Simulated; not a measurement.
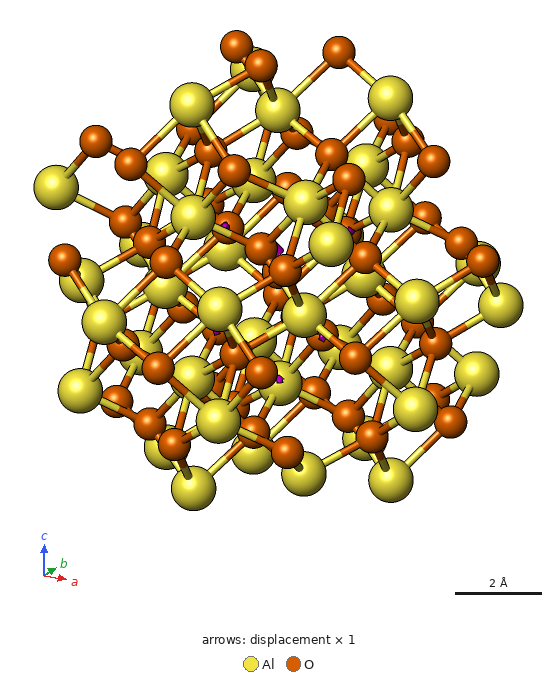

This is a relaxation of a defect cell of composition Al47O73 (cell charge −2). The starting structure is drawn; purple arrows show the displacements, at their true length.

Style: ball-and-stick. Shown: the atoms within 5.8 Å of the atom that moves most (axes of the cell of the calculation (origin shifted)), slightly off an axis.

Method: DFT, PBEsol, PAW, plane waves. Settings: plane-wave cutoff 420 eV; k-point mesh 1 × 1 × 1; mesh shifted by (0.25, 0.25, 0.25); collinear spin; atoms relaxed in a fixed cell; force threshold 0.03 eV/Å; at most 80 steps.

Question: What did the optimiser do to the structure, and how much energy did it gain?

Answer: The energy falls by 7.140 eV per cell of the calculation in 11 geometry steps. Largest force component: 4.2 eV/Å at the start, 0.017 eV/Å at the end. The largest move is that of an O atom, 0.92 Å along [0 −1 2]. Largest moves by element: O 0.92 Å, Al 0.21 Å. The cell stays as it was. Among the contacts that change: O–O 1.849 → 1.425 Å, Al–O 1.946 → 2.160 Å, Al–O 2.012 → 1.841 Å, Al–O 1.973 → 2.125 Å. New near contacts form, among them: O–O (1.85 → 1.42 Å). Bond angles that change, for instance: O–Al–O 84.5° → 105.1°, O–Al–O 86.8° → 104.0°, O–Al–O 77.9° → 93.9°. The program noted that the starting moments weren't kept. Cost: 18 s on 1 × NVIDIA GB200 with 8 threads of Arm Neoverse-V2, peak memory 2 GiB.

Limits of the set-up: the cell is charged, on a uniform background, and energies carry no finite-size correction.
